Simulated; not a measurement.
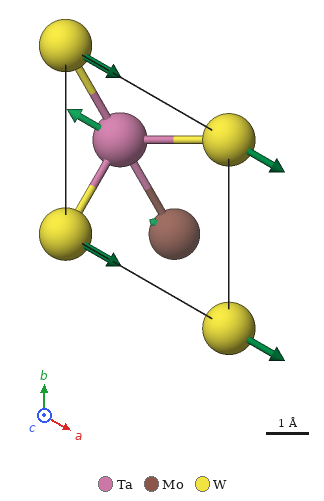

One vibrational mode of a crystal of TaMoW (a generated structure) at the zone centre. The green arrows give the relative displacements of the atoms. Style: ball-and-stick. Shown: the cell of the calculation, along the c axis.

Theory: DFT PBE, scalar-relativistic, plane waves, PAW. Settings: plane-wave cutoff 420 eV; k-point mesh 12 × 12 × 16; occupations fermi dirac; smearing width 0.15 eV; no spin polarisation.

The frequencies depend somewhat on the k-mesh and the smearing.

**Give the symmetry, activity and frequency of this mode.**

This is the E mode (doubly degenerate; one member of the set is drawn) at 177 cm⁻¹, optical level 2 of 4, counted from below, infrared- and Raman-active by symmetry. The W sublattice moves against the Ta and Mo sublattices, along a; the kinetic energy is shared as W 54 %, Ta 45 %, Mo 1 %. In this calculation the crystal has no gap, so free carriers would screen its infrared response.

Timing: the PBE phonon run behind this needed 19 min (wall time) on one thread of AMD EPYC 7R43 (Zen 3), with a peak memory of 1.9 GiB. The host was shared with other jobs. The program was a development build.
